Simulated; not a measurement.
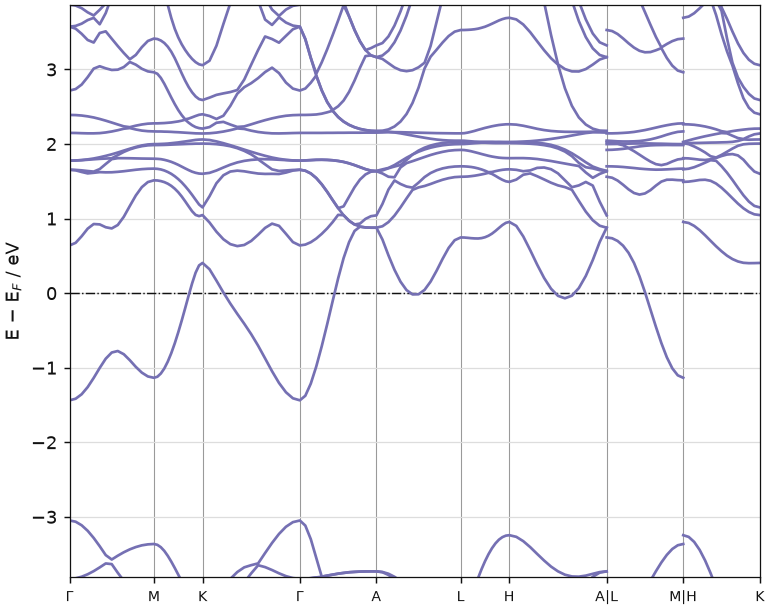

What does this figure show?

Band structure of LaS, space group P-6m2, 2 atoms in the cell, WC type. DFT r2SCAN, scalar-relativistic, plane waves, PAW, no spin polarisation, 10×10×10 k mesh, Gaussian smearing of 0.05 eV. Energies are counted from the Fermi level.

A metal: 1 band crosses the Fermi level along this path. At H the nearest levels lie 3.25 eV below and 0.95 eV above the Fermi level.

The structure was built from a prototype or by substitution, so it need not be a known phase.

Cost: the r2SCAN single point behind this (2 atoms in its input) took 35 s on 2 threads of Arm Neoverse V2, with a peak memory of 0.52 GiB. The host was shared, so the time is rough. The program was a development build.
